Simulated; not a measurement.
```xyz
4
Lattice="3.5049 0.0000 0.0000 0.0000 3.5049 0.0000 0.0000 0.0000 7.1379" Properties=species:S:1:pos:R:3 pbc="T T T"
Pr    0.0000    0.0000    0.0000
P     1.7524    1.7524    1.7845
Pr    0.0000    0.0000    3.5690
P     1.7524    1.7524    5.3535
```

Space group P4/mmm; started from the CsCl prototype, which need not be the ambient phase; the SCF solution may not be the lowest one; no Hubbard U on the f states and no spin–orbit coupling; spin-polarised.

These are results of DFT PBE, scalar-relativistic, plane waves, PAW, not measurements.

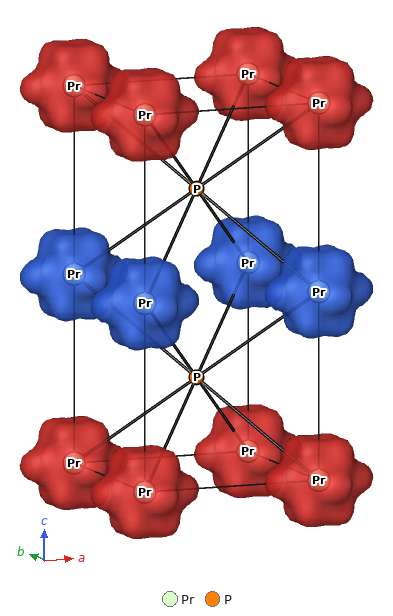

PrP. Isosurfaces of the spin density at +0.15 (red) and −0.15 e/Å³ (blue), seen slightly off an axis. Sticks mark near contacts.

Q: Which atoms carry the moments, and with what signs?

A: The largest spin moments sit on Pr: +2.1 μB and −2.1 μB in one cell of 4 atoms: antiferromagnetic in this solution, which needn't be the ground state, with some nearest magnetic neighbours parallel and some opposed. The cell of the calculation (4 atoms) carries 0.0 μB of net spin moment.

Timing: the run behind this (4 atoms in its input, 2 SCF iterations) took 57 s of wall time on 2 threads of Arm Neoverse V1, with a peak memory of 0.98 GiB. The host was shared, so the time is rough. The program was a development build.
